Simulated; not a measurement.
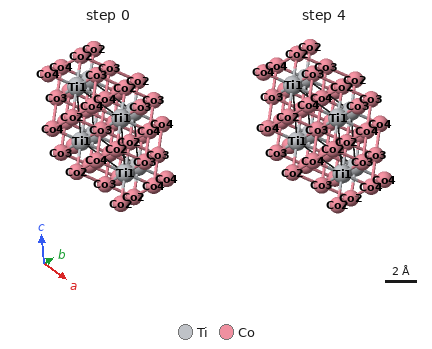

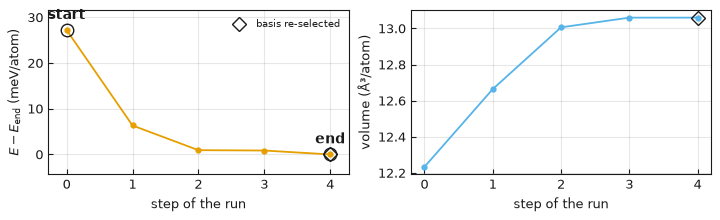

First and last geometry of a relaxation of a crystal of TiCo3 (a generated structure, set up in Im-3m) (coarse preliminary run), with the history of the run. A ball-and-stick model of the cell of the calculation, seen slightly off an axis.

All numbers below come from DFT PBE, scalar-relativistic, plane waves, PAW.

The input:
```yaml
crystal:
  lattice:
    - [-2.30418953, 2.30418953, 2.30418953]
    - [2.30418953, -2.30418953, 2.30418953]
    - [2.30418953, 2.30418953, -2.30418953]
  atoms:
    - { symbol: Ti, position: [0.0, 0.0, 0.0] }
    - { symbol: Co, position: [0.0, 0.5, 0.5], spin: 3.0 }
    - { symbol: Co, position: [0.5, 0.0, 0.5], spin: 3.0 }
    - { symbol: Co, position: [0.5, 0.5, 0.0], spin: 3.0 }
basis:
  ecutwfc: 420
kpoints:
  mp_grid: { grid: [6, 6, 6] }
hamiltonian:
  xc: pbe
scf:
  occupations: { method: gaussian, width: 0.1 }
  lower_state_search: "off"
output:
  forces: true
  stress: true
  eigenvalues: true
  populations: true
magnetization:
  spin_polarized: true
relax:
  adjacent_minimum: "off"
  f_tol: 0.04
  max_steps: 70
  cell: { stress_tol: 0.4 }
```

Run as
```bash
dft run input.yaml --threads 1 --pin off --max-ram 2560MiB --backend cpu --events-out ev --progress --plain --runs-dir out
```

Read the history and describe the run.

Answer. It converged. The atoms keep their places relative to the cell (all moves are under 0.005 Å). Cell: a = b = c 3.991 → 4.079 Å (+2.2 %). Volume +6.8 %. Near-neighbour distances that change, for instance: Ti1–Co2 2.304 → 2.355 Å, Co2–Co3 2.304 → 2.355 Å. The space group stays Im-3m (No. 229). After 3 accepted moves (4 points after the start) the energy has fallen by 27.2 meV per atom. All forces vanish by symmetry, so only the cell relaxes. Pressure: 11.20 GPa at the start and 0.20 GPa at the end. The SCF was repeated once at an unchanged geometry on a basis and grid sized afresh for the cell, which shifted the energy by 0.9 meV per atom at most.

| step | E − E(0), meV/atom | pressure, GPa | volume, Å³/atom | note |
| --- | --- | --- | --- | --- |
| 0 | 0.00 | 11.20 | 12.234 |  |
| 1 | -20.88 | 4.79 | 12.664 |  |
| 2 | -26.28 | 0.63 | 13.006 |  |
| 3 | -26.36 | 0.05 | 13.060 |  |
| 4 | -27.21 | 0.20 | 13.060 | same geometry, new basis |

The PBE cell relaxation behind this (4 atoms in its input) took 19 s of wall time on one thread of Intel Xeon Platinum 8488C (Sapphire Rapids), with a peak memory of 0.44 GiB. The host was shared, and the program was a development build.
